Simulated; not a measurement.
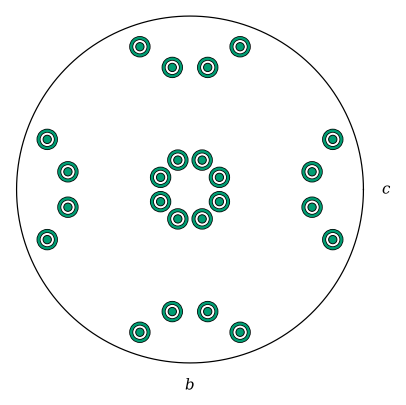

Stereographic projection: filled dots lie in the upper hemisphere, open rings in the lower. The a axis points at the viewer. The poles are all faces of one general form. Computed from the symmetry operations of a computed or model structure of composition Sc, which need not be its known form.

Which point group is this?

Answer. m-3m (Oh), order 48, cubic system: three fourfold axes, four threefold axes, six twofold axes, nine mirror planes, an inversion centre.

Can such a crystal be piezoelectric, pyroelectric or chiral?

Answer. It is centrosymmetric, so neither piezoelectric nor pyroelectric; it is not chiral.

Cost: the RPBE relaxation behind this needed 2.2 s of wall time on 2 threads (processor not recorded). The program was a development build.
